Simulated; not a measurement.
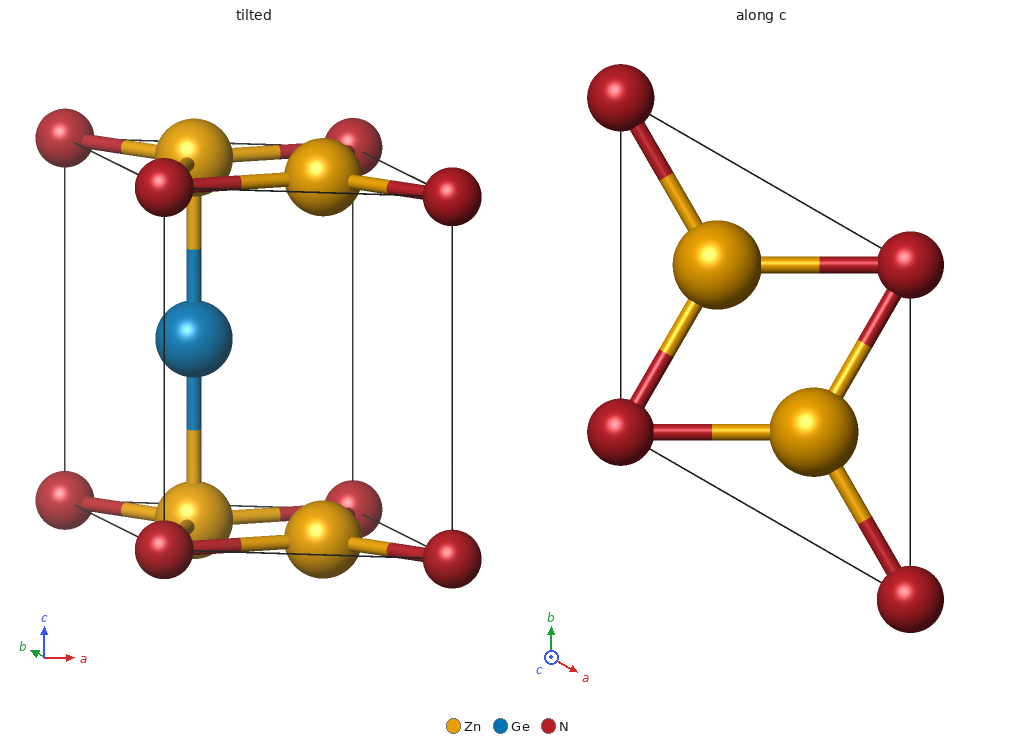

The crystal in a ball-and-stick representation, seen slightly off an axis and along the c axis. Lines trace the edges of the conventional unit cell. Cell: a = 4.02 Å, b = 4.02 Å, c = 5.07 Å, α = 90.00°, β = 90.00°, γ = 120.00°.

Source of the structure: a random cell made by a generator, so it need not be a real form of the compound. Earlier steps of the study may have refined or changed the cell and positions. It went into a calculation with the program.

Caption:

Answer. The formula is Zn2GeN. Its lattice is primitive hexagonal, its space group P-6m2 (No. 187). The cell comprises 1 formula unit: 2 Zn, 1 Ge, 1 N. Each Ge has two Zn in a linear arrangement at about 2.5 Å. N is coordinated by six Zn at about 2.3 Å. Some metal-metal contacts may not be counted. The bonds build a three-dimensional framework.

Computational set-up: DFT PBE, scalar-relativistic, plane waves, PAW, a plane-wave cutoff of 420 eV, Brillouin-zone sampling on a 12×12×10 mesh, Gaussian smearing of 0.1 eV, no spin polarisation.

Predict the gap.

Answer. No gap: in this calculation bands cross the Fermi level.

What net charge does each kind of atom have (Bader)?

Answer. Zn +0.43 to +0.57 e; Ge +0.07 e; N -1.07 e.

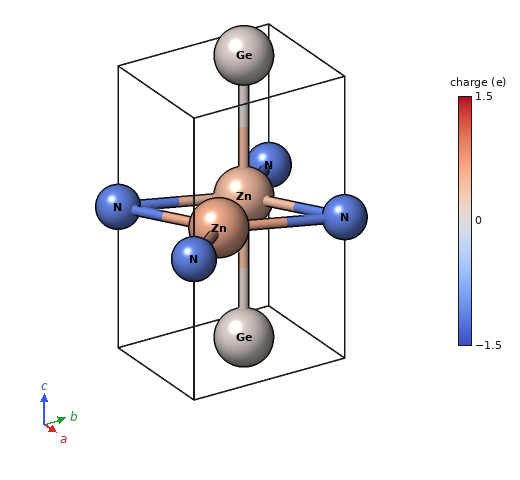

The atoms coloured by those charges. The run's cell of 4 atoms is drawn, so axes and origin can differ from the first picture.

Is this the relaxed geometry?

Answer. Yes. All forces vanish to within 0.01 eV/Å. The pressure is 0.0 GPa, close to zero.

Run time: the PBE single point behind this (4 atoms in its input) took 1.9 min of wall time on one thread of Arm Neoverse V1, with a peak memory of 0.54 GiB. Launch command: `dft run input.yaml --threads 1 --pin off --max-ram 2560MiB --backend cpu --events-out ev --progress --plain --runs-dir out`. The host was shared, so the time is rough. The program was a development build.
